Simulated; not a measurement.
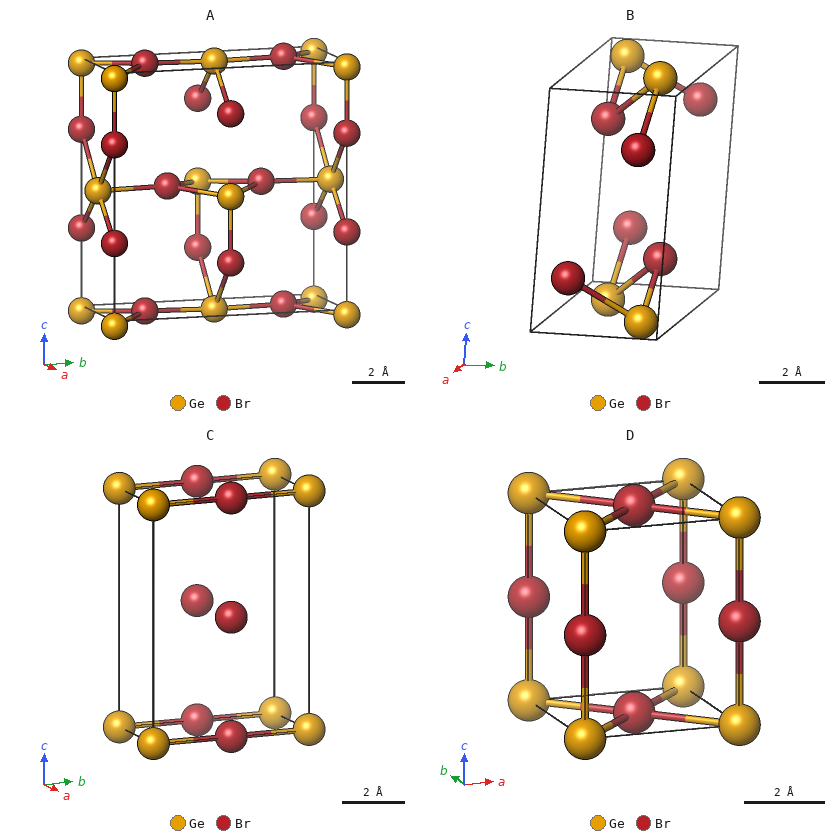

Four structures of GeBr₂, each relaxed to rest (conventional cells in solid outline, small ones repeated, each panel with its own scale). Method: DFT PBE, scalar-relativistic, plane waves, PAW, without spin polarisation.

> What are the structures shown?

A: 12 atoms a cell on a base-centred orthorhombic lattice, Amm2; B: 6 atoms a cell on a primitive monoclinic lattice, P2_1/m; C: 3 atoms a cell on a primitive orthorhombic lattice, Pmmm; D: 3 atoms a cell on a primitive tetragonal lattice, P4/mmm.

> Which of these is lowest in energy, and how far above it do the others lie?

B, then A (+40 meV/atom), D (+136 meV/atom) and C (+819 meV/atom), energies at zero smearing.

> Collect the results in a table.

| panel | structure | E − E(lowest) (meV/atom) | volume (Å³/atom) | gap (eV) |
| --- | --- | --- | --- | --- |
| B | P2_1/m | 0 | 35.2 | 2.29 |
| A | Amm2 | 40 | 32.1 | 1.59 |
| D | P4/mmm | 136 | 30.3 | 0.13 |
| C | Pmmm | 819 | 40.2 | metal |

Some of these may be structure types tried for this composition rather than known phases, and the most stable form need not be among them. Gaps are taken on the k-mesh, the band path or extra points of each run.

Time and hardware: 4 timed runs behind this (PBE cell relaxation; inputs of 3 to 6 atoms) needed 26 s to 8.8 min of wall time each, on 1 to 4 threads of various Arm Neoverse and Intel Xeon processors. The hosts were shared, so the times are rough. The program was a development build.
